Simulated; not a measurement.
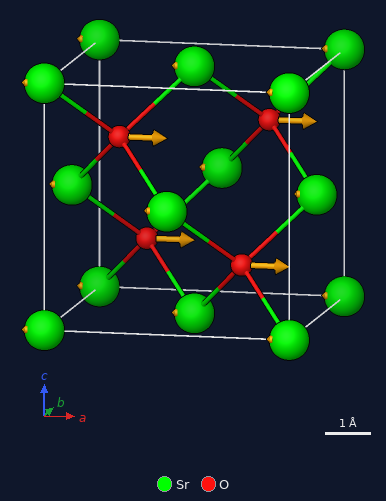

The lowest optical mode of a crystal of SrO (a generated structure) at a fixed volume, space group F-43m (No. 216), at the zone centre. Displacements are drawn as orange arrows; their common scale and sign are arbitrary. The picture is a ball-and-stick view of the conventional cell (4 times the calculation's cell), seen slightly off an axis. Lengths and directions refer to the drawn axes.

These are results of DFT PBE, scalar-relativistic, plane waves, PAW, not measurements. (plane-wave cutoff 420 eV; k-point mesh 8 × 8 × 8; occupations fixed; no spin polarisation)

Frequencies are those without the non-analytic (LO–TO) term.

> Is the structure stable against all modes at this point?

Yes: this softest mode has a real frequency, and so have all others here. That speaks for this wave vector alone: the rest of the zone isn't judged here. This is the T₂ mode (triply degenerate; one member of the set is drawn) at 283 cm⁻¹, the only optical level, infrared- and Raman-active by symmetry. The O sublattice moves against the Sr sublattice, along a; the kinetic energy is shared as O 85 %, Sr 15 %. Its infrared intensity is 23 (D/Å)²/amu for the set. The value is the transverse one; the longitudinal partner lies at 430 cm⁻¹.

Cost: the PBE phonon run behind this took 12 s (wall time) on one thread of Intel Xeon 6975P-C (Granite Rapids), with a peak memory of 0.53 GiB. Command: `dft run input.yaml --threads 1 --pin off --max-ram 1228MiB --backend cpu --events-out ev --progress --plain --runs-dir out`. The host was shared, so the time is rough. The program was a development build.
